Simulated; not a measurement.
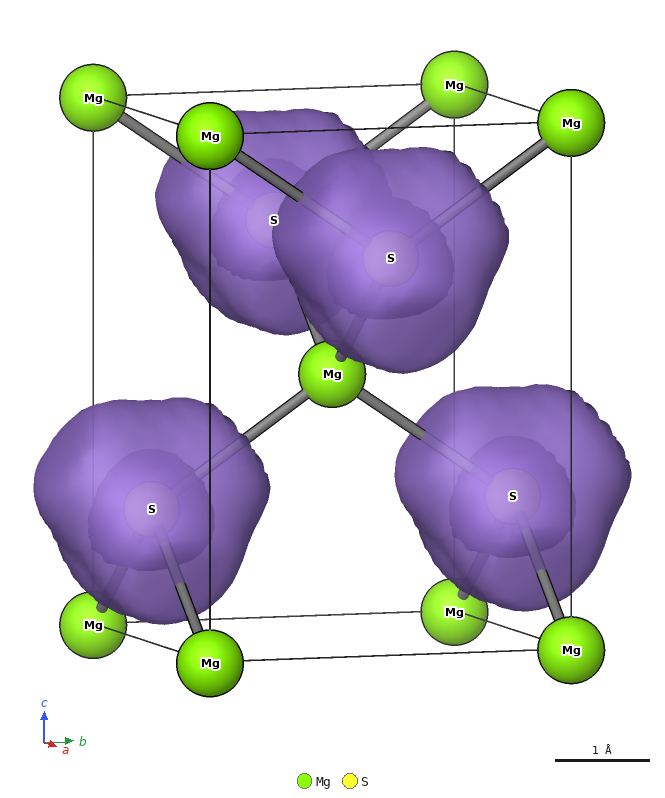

Figure 1: MgS. Isosurface of the electron localisation function at 0.8 (purple), seen slightly off an axis. Core shells and regions of very low density are left out. Sticks mark near contacts.

Space group Imm2; started from the zincblende prototype, which need not be the ambient phase; changed on purpose from its base cell (shear xy strain +3.0%).

Method: DFT, PBE, plane waves, PAW.

In a PAW calculation such maps are meaningful between the atoms, not at the nuclei.

Input

```
crystal:
  lattice:
    - [0.0424631526, 2.8308768411, 2.8308768411]
    - [2.8308768411, 0.0424631526, 2.8308768411]
    - [2.8733399937, 2.8733399937, 0.0]
  atoms:
    - { symbol: Mg, position: [0.0027543446, 0.0027543446, -0.0027543446] }
    - { symbol: S, position: [0.2472456554, 0.2472456554, 0.2527543446] }
kpoints:
  mp_grid: { grid: [8, 8, 8] }
  band_path:
    path:
      - [0.0, 0.0, 0.0]
      - [-0.5, -0.5, 0.0]
      - [-0.375, -0.375, 0.25]
      - [-0.375, 0.0, 0.375]
      - [0.0, 0.0, 0.5]
      - [-0.5, -0.25, 0.25]
    npoints: 1
hamiltonian:
  xc: pbe
scf:
  occupations: { method: fermi_dirac, width: 0.02 }
  n_extra_bands: 4
output:
  forces: true
  stress: true
  eigenvalues: true
  write_density: true
  write_potential: true
  elf: true
  volumetric_format: npy
```

Command:

```sh
dft run input.yaml --threads 4 --pin off --max-ram 4608MiB --backend cpu --events-out ev --progress --plain --runs-dir out
```

Below, planes, directions and counts refer to the conventional cell (a = 3.94 Å, b = 4.06 Å, c = 5.66 Å, α = 90.00°, β = 90.00°, γ = 90.00°).

### What do the ELF domains correspond to?

At this value the surface marks out two regions wrapped around S (the valence shell of each), counted in one cell of 4 atoms. Regions shared between cells count once.

Values along some short contacts:
Mg–S (2.45 Å): the ELF peaks at about 0.90 in the valence shell of S, 0.9 Å from its nucleus, and falls to about 0.05 next to Mg; an ionic contact with no shared pair.

### Does the calculation give a band gap?

It is gapped, with a Kohn–Sham gap of 3.4 eV on the k-point mesh (the band edges may lie off the mesh, which would make the gap smaller).

Timing: the PBE single point behind this (2 atoms in its input) took 1.1 s of wall time on 4 threads of Intel Xeon Platinum 8488C (Sapphire Rapids), with a peak memory of 0.43 GiB. The host was shared, and the program was a development build.
